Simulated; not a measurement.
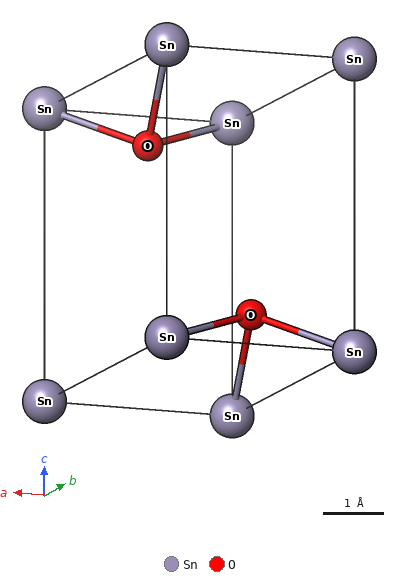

Normal modes of solid SnO$_{2}$ (a generated structure), space group P-3m1 (No. 164), at the zone centre. The picture is a ball-and-stick view of the cell of the calculation, seen from a free direction.

Computed with DFT PBE, scalar-relativistic, plane waves, PAW.

The input:
```yaml
crystal:
  lattice:
    - [3.227973943, 0.0, 0.0]
    - [-1.6139869715, 2.7955074374, 0.0]
    - [0.0, 0.0, 5.5218884733]
  atoms:
    - { symbol: Sn, position: [0.0, 0.0, 0.0] }
    - { symbol: O, position: [0.3333333333, 0.6666666667, 0.1832040066] }
    - { symbol: O, position: [0.6666666667, 0.3333333333, 0.8167959934] }
basis:
  ecutwfc: 420
kpoints:
  mp_grid: { grid: [12, 12, 6] }
hamiltonian:
  xc: pbe
scf:
  occupations: { method: fixed }
output:
  eigenvalues: true
phonons:
  method: dfpt
  dielectric: true
  rigid_motions: translations
  eigenvectors: true
  qmesh: [3, 3, 1]
  temperatures: { t_max: 1000, t_step: 100 }
  qpath:
    path:
      - [[0.0, 0.0, 0.0], [0.5, 0.0, 0.0], [0.33333333, 0.33333333, 0.0], [0.0, 0.0, 0.0], [0.0, 0.0, 0.5], [0.5, 0.0, 0.5], [0.33333333, 0.33333333, 0.5], [0.0, 0.0, 0.5]]
      - [[0.5, 0.0, 0.5], [0.5, 0.0, 0.0]]
      - [[0.33333333, 0.33333333, 0.5], [0.33333333, 0.33333333, 0.0]]
    npoints: 8
```

Run as
```bash
dft run input.yaml --threads 1 --pin off --max-ram 2560MiB --backend cpu --events-out ev --progress --plain --runs-dir out
```

Frequencies are those without the non-analytic (LO–TO) term.

> Which optical modes does it have, at what frequencies, and is it stable there?

The calculation's cell holds 3 atoms, so there are 6 optical modes, in 4 levels. The optical modes span E_u + E_g + A₁g + A₂u. No level is unstable.

```
level  symmetry  frequency (cm⁻¹)         activity
    1       E_u               379  infrared-active
    2       E_g               430     Raman-active
    3       A₁g               475     Raman-active
    4       A₂u               478  infrared-active
```

The modes drawn as arrows (one member of each degenerate set):

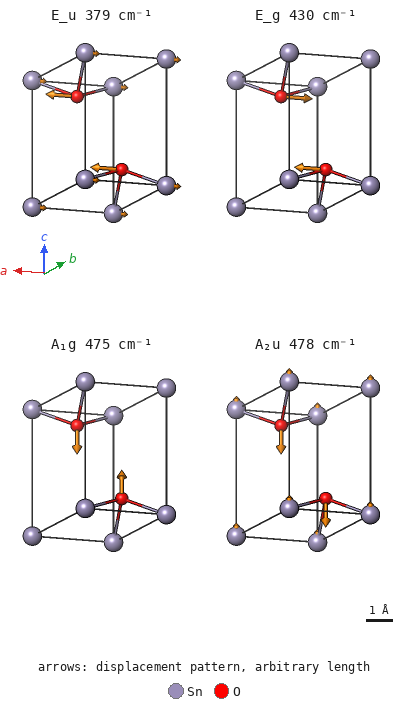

Limits of the set-up: without a dispersion correction the spacing of layers or molecules that only dispersion holds together is unreliable.

Timing: a run of the PBE phonon calculation behind this took 7.8 min of wall time on one thread of Arm Neoverse V2, with a peak memory of 1.3 GiB. The host was shared with other jobs. The program was a development build.
